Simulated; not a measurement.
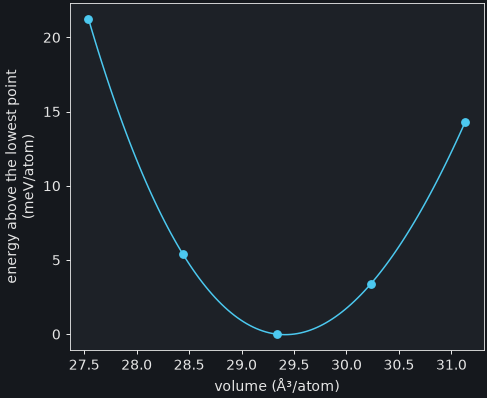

The figure shows the energy above the lowest point against volume for PbSe, space group Fm-3m (No. 225) (one of a set of cubic test structures, which need not be the stable phase).

Calculation (development build): equation of state of a cubic crystal from periodic Kohn-Sham density functional theory without spin, third-order Birch-Murnaghan fit to the free energies; pressure corrected for the finite basis. Level: HSE06, no spin-orbit coupling.

structure type rock salt; atoms in cell 2; space group number 225; lattice centring face-centred primitive; k mesh 4×4×4; occupation method Fermi–Dirac; occupation width 0.05 eV; wave cutoff 580 eV; datasets hand-made PAW; density tolerance 1e-10 eV; bands 23; density cutoff ratio 4; search for lower states default; exchange singularity regularized.

What equilibrium volume and bulk modulus follow from the curve?

A third-order Birch–Murnaghan fit gives V0 = 29.42 Å³/atom, B0 = 50.8 GPa and B′ = 4.4.

Keep in mind: modest k-mesh, values are not fully converged in k; no spin-orbit coupling with 6p elements.
